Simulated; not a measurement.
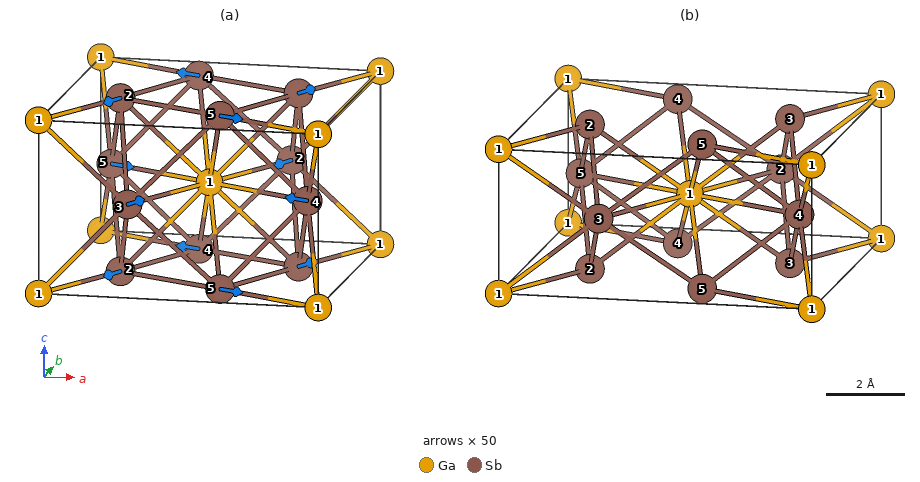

The structure of solid GaSb4 (a generated structure, set up in I4/m) before (left) and after (right) a relaxation, at one scale. The blue arrows give the displacements (the part carried along by the change of the cell is left out), 50 times their true length.

Style: ball-and-stick. Shown: the conventional cell (2 times the calculation's cell), slightly off an axis. Lengths and directions refer to the drawn axes.

Computed with DFT PBE, scalar-relativistic, plane waves, PAW. Settings: plane-wave cutoff 420 eV; k-point mesh 10 × 10 × 10; occupations gaussian; smearing width 0.1 eV; no spin polarisation; cell and atoms relaxed; force threshold 0.01 eV/Å; at most 80 steps.

Q: Describe what moved and what it gained.

A: The energy falls by 59.6 meV per atom in 16 accepted moves (21 points after the start). Largest force component: 0.15 eV/Å at the start, 0.00095 eV/Å at the end. Pressure: 3.40 GPa at the start and −0.02 GPa at the end. The line search rejected the trial steps at points 8, 11, 14 of the run, counted from 0. The SCF was repeated twice at an unchanged geometry on a basis and grid sized afresh for the cell, which shifted the energy by 2.2 meV per atom at most. The largest moves relative to the cell, 0.015 Å, are those of Sb2, Sb3, Sb4 and Sb5. Sb4 goes along [−2 1 0]. Ga stays in place. The volume changes by +4.4 %, with a = b 7.383 → 8.268 Å (+12.0 %), c 4.584 → 3.816 Å (−16.7 %). Near-neighbour distances that change, for instance: Sb2–Sb3 3.387 → 3.794 Å, Sb2–Sb4 3.266 → 3.672 Å, Ga1–Sb2 3.295 → 3.675 Å, Sb2–Sb3 (another image) 3.222 → 3.156 Å. Among the angles between lasting bonds that change: Sb2–Sb4–Sb2 87.5° → 70.8°, Sb2–Sb4–Sb5 90.9° → 107.4°, Sb5–Sb4–Sb5 90.7° → 74.4°. The space group stays I4/m (No. 87). The run took 37 min on 1 thread of Intel(R) Xeon(R) Processor @ 2.50GHz (Skylake/Cascade Lake) (shared host), peak memory 0.86 GiB.
